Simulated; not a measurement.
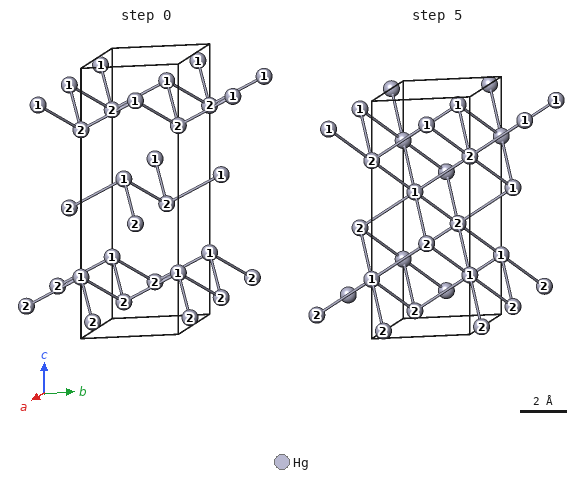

The structure of solid Hg (built on the grey arsenic (A7)_166 type) (coarse preliminary run) before (left) and after (right) a relaxation, at one scale.

A ball-and-stick model of the conventional cell (3 times the calculation's cell), seen slightly off an axis. Lengths and directions refer to the drawn axes.

Case: grey arsenic (A7) type (R-3m, No. 166).

Theory: DFT PBE, scalar-relativistic, plane waves, PAW. Set-up: plane-wave cutoff 420 eV; k-point mesh 6 × 6 × 6; occupations gaussian; smearing width 0.1 eV; no spin polarisation; cell and atoms relaxed; force threshold 0.04 eV/Å; at most 70 steps.

Question: Describe what moved and what it gained.

Answer: After 4 accepted moves (5 points after the start) the energy has fallen by 0.189 eV per cell of the calculation. Largest force component: 0.61 eV/Å at the start, 0.0049 eV/Å at the end. Pressure: 1.34 GPa at the start and 0.21 GPa at the end. The SCF was repeated once at an unchanged geometry on a basis and grid sized afresh for the cell, which shifted the energy by 1.4 meV per cell of the calculation at most. The largest moves relative to the cell, 0.24 Å, are those of Hg1 and Hg2. Hg1 goes along +c. The volume changes by −10.8 %, with a = b 4.354 → 4.385 Å (+0.7 %), c 12.112 → 10.645 Å (−12.1 %). Among the contacts that change: Hg1–Hg2 3.590 → 3.090 Å, Hg1–Hg2 (another image) 2.915 → 3.093 Å. Bond angles that change, for instance: Hg2–Hg1–Hg2 96.7° → 90.3°. The space group, which depends on the tolerance, stays R-3m (No. 166).

Cost: the PBE cell relaxation behind this (2 atoms in its input) needed 4.6 s (wall time) on one thread (processor not recorded). The program was a development build.
